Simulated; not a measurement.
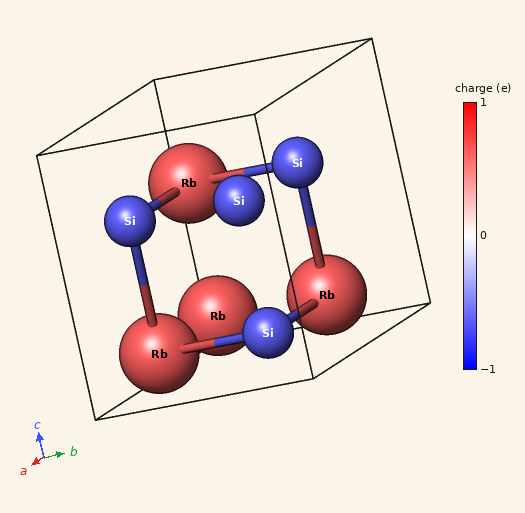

We look at a ball-and-stick model of the crystal slightly off an axis. The simulation cell is outlined; an atom on or near a face, edge or corner is repeated at each equivalent position. The atoms of this RbSi cell are coloured by their Bader charge.

Run with an electronic-structure code, DFT PBE, scalar-relativistic, plane waves, PAW and these settings: 420 eV cutoff, k-mesh 8×8×8, Gaussian smearing of 0.1 eV, no spin polarisation.

What do the colours say about charge transfer?

Answer. Most positive: Rb; most negative: Si. Charges: about Rb +0.6 e; Si -0.6 e.

The cell started as a random cell made by a generator, so it need not be a real form of the compound. Earlier steps of the study may have refined or changed the cell and positions. The program was used for an electronic-structure calculation on it.

Cost: the PBE single point behind this (8 atoms in its input) needed 3.4 min of wall time on one thread of Intel Xeon at 2.5 GHz (Skylake/Cascade Lake), with a peak memory of 0.82 GiB. The host was shared, and the program was a development build.
